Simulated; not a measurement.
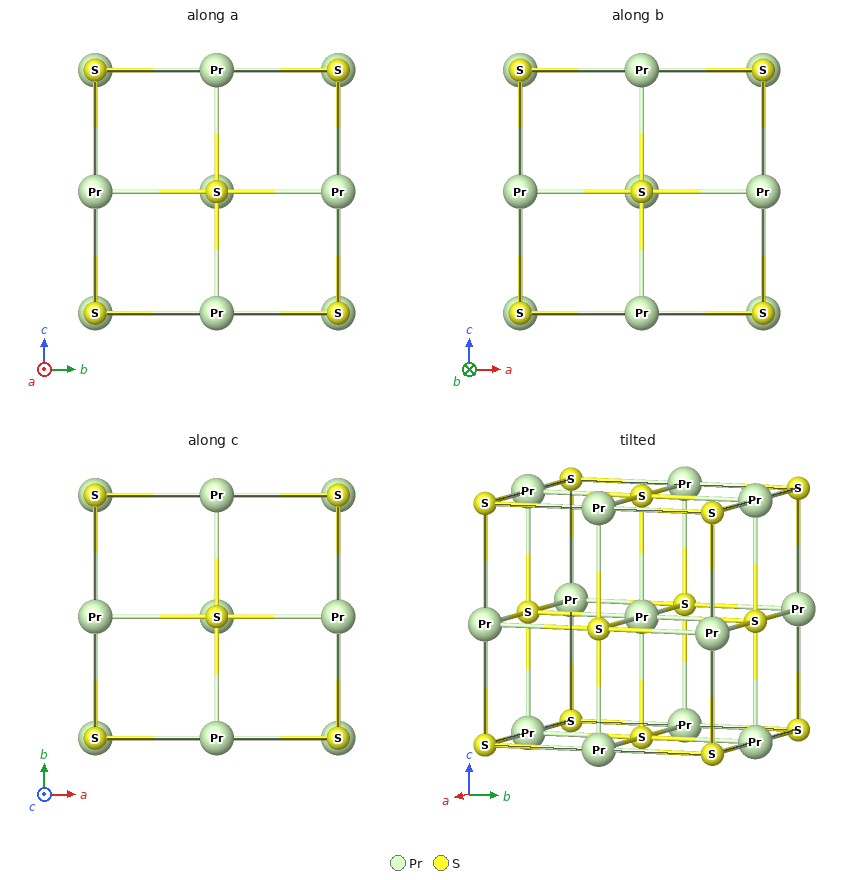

The image is a ball-and-stick drawing of a crystal, viewed along the a axis, along the b axis, along the c axis and slightly off an axis. The wireframe shows the conventional unit cell.

Lattice parameters: a = 5.795 Å, b = 5.795 Å, c = 5.795 Å, α = 90.00°, β = 90.00°, γ = 90.00°.

### Set out the cell and atoms as a table of Wyckoff sites.

Space group Fm-3m (No. 225).
```
atom  site       x       y       z
  Pr    4b  0.5000  0.0000  0.0000
   S    4a  0.0000  0.0000  0.0000
```

Its origin is a structure type known for this compound. Earlier steps of the study may have refined or changed the cell and positions. It went into a calculation with the program.

Cost: the PBE+U single point behind this (4 atoms in its input) needed 20 s (wall time) on 2 threads of Arm Neoverse V2, with a peak memory of 0.73 GiB. The host was shared, and the program was a development build.
